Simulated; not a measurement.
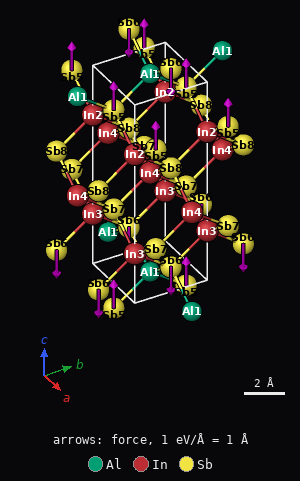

Starting geometry of solid AlIn$_{3}$Sb$_{4}$ (a generated structure, set up in P-4m2) (coarse preliminary run) with the computed forces as purple arrows. A ball-and-stick model of the cell of the calculation, seen from a free direction.

These are results of an electronic-structure code, DFT PBE, scalar-relativistic, plane waves, PAW, not measurements.

Input
```yaml
crystal:
  lattice:
    - [4.219765, 0.0, 0.0]
    - [0.0, 4.219765, 0.0]
    - [0.0, 0.0, 11.93529778]
  atoms:
    - { symbol: Al, position: [0.5, 0.5, 0.0] }
    - { symbol: In, position: [0.0, 0.0, 0.75] }
    - { symbol: In, position: [0.0, 0.0, 0.25] }
    - { symbol: In, position: [0.5, 0.5, 0.5] }
    - { symbol: Sb, position: [0.5, 0.0, 0.875] }
    - { symbol: Sb, position: [0.0, 0.5, 0.125] }
    - { symbol: Sb, position: [0.5, 0.0, 0.375] }
    - { symbol: Sb, position: [0.0, 0.5, 0.625] }
basis:
  ecutwfc: 420
kpoints:
  mp_grid: { grid: [4, 4, 2] }
hamiltonian:
  xc: pbe
scf:
  occupations: { method: gaussian, width: 0.1 }
  lower_state_search: "off"
output:
  forces: true
  stress: true
  eigenvalues: true
relax:
  adjacent_minimum: "off"
  f_tol: 0.04
  max_steps: 70
  cell: { stress_tol: 0.4 }
```

Command:
```bash
dft run input.yaml --threads 1 --pin off --max-ram 2560MiB --backend cpu --events-out ev --progress --plain --runs-dir out
```

Is this structure relaxed? If not, where do the atoms go?

Answer. It isn't relaxed: the largest force vector, on Sb atoms, is 1.81 eV/Å. The final displacements follow the starting forces only in part (cosine between the two patterns 0.84). The largest moves relative to the cell, 0.17 Å, are those of Sb5 and Sb6. Sb6 goes along −c. Largest moves by element: Sb 0.17 Å, In 0.10 Å. Al stays in place. The drawn cell changes as follows: a = b 4.220 → 4.638 Å (+9.9 %), c 11.935 → 12.930 Å (+8.3 %); the volume changes by +30.9 %. Near-neighbour distances that change, for instance: In2–Sb5 2.584 → 2.864 Å, Al1–Sb5 2.584 → 2.734 Å. Among the angles between lasting bonds that change: Al1–Sb5–Al1 109.5° → 116.0°, Sb5–Al1–Sb5 109.5° → 116.0°, Sb5–Al1–Sb6 109.5° → 106.3°. The space group stays P-4m2 (No. 115). Over 4 accepted moves (5 points after the start) the energy falls by 446 meV per atom. The largest force component goes from 1.8 to 0.012 eV/Å. Pressure: 20.96 GPa at the start and 0.20 GPa at the end. At 1 point the geometry stayed and the basis and grid were re-selected for the new cell (energy shift of 3.7 meV per atom at most each time). Cost: 40 s on 1 thread of Intel(R) Xeon(R) 6975P-C (Granite Rapids), with other jobs on the host, peak memory 0.56 GiB.

Limits of the set-up: the k-point mesh may be coarse for a cell with partly filled bands.
